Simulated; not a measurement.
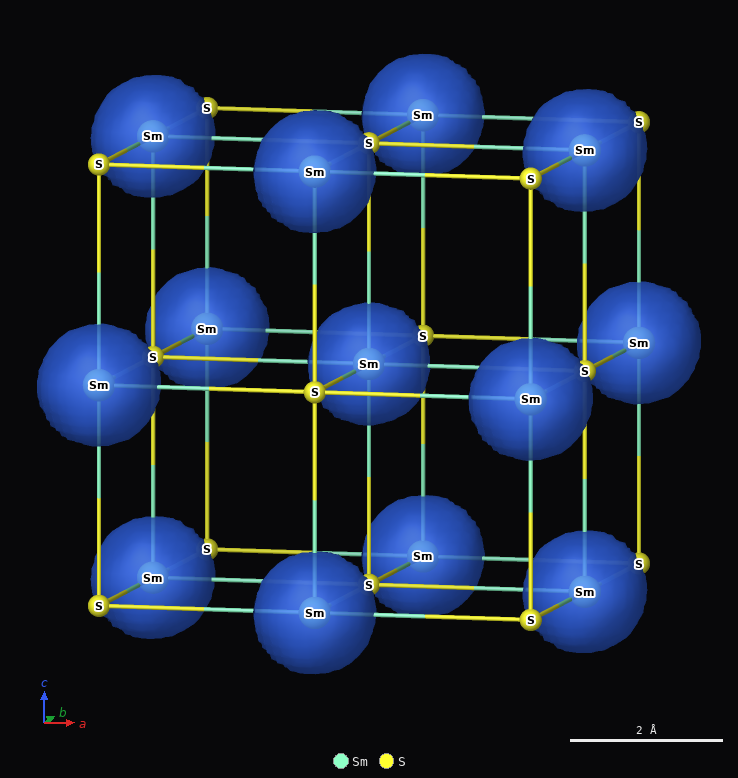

Figure 1: SmS. Isosurface of the spin density (up minus down) at +0.4 e/Å³ (blue), seen slightly off an axis. Sticks mark near contacts.

Space group Fm-3m; a generated structure, not necessarily the stable one; built by placing these elements on a known structure type; the SCF solution may not be the lowest one; no Hubbard U on the f states and no spin–orbit coupling; the program warned that an open shell was started evenly filled; spin-polarised.

Level of theory: Kohn-Sham DFT of a periodic cell, PBE, built-in PAW.

The density is the valence pseudo-density of a PAW calculation; it isn't the true density close to the nuclei.

```cif
data_structure
_symmetry_space_group_name_H-M 'P 1'
_symmetry_Int_Tables_number 1
_cell_length_a 5.8800
_cell_length_b 5.8800
_cell_length_c 5.8800
_cell_angle_alpha 90.000
_cell_angle_beta 90.000
_cell_angle_gamma 90.000
_cell_volume 203.30
loop_
_atom_site_label
_atom_site_type_symbol
_atom_site_fract_x
_atom_site_fract_y
_atom_site_fract_z
_atom_site_occupancy
Sm1 Sm 0.50000 0.00000 0.00000 1
Sm2 Sm 0.00000 0.50000 0.00000 1
Sm3 Sm 0.00000 0.00000 0.50000 1
Sm4 Sm 0.50000 0.50000 0.50000 1
S1 S 0.00000 0.00000 0.00000 1
S2 S 0.50000 0.50000 0.00000 1
S3 S 0.50000 0.00000 0.50000 1
S4 S 0.00000 0.50000 0.50000 1
```

Which atoms carry the moments, and with what signs?

Answer. The largest spin moments sit on Sm: +5.7 μB (×4) in one cell of 8 atoms, with smaller moments on other sites: S (up to −0.06 μB): parallel main moments, as the calculation's own cell holds one site of this kind. The cell of the calculation (2 atoms) carries 5.9 μB of net spin moment.

Time and hardware: the PBE band structure behind this (2 atoms in its input) took 5 s (wall time) on 2 threads of Intel Xeon Platinum 8488C (Sapphire Rapids), with a peak memory of 0.45 GiB. The command was `dft run input.yaml --threads 2 --pin off --max-ram 5632MiB --backend cpu --events-out ev --progress --plain --runs-dir out`. The host was shared, so the time is rough. The program was a development build.
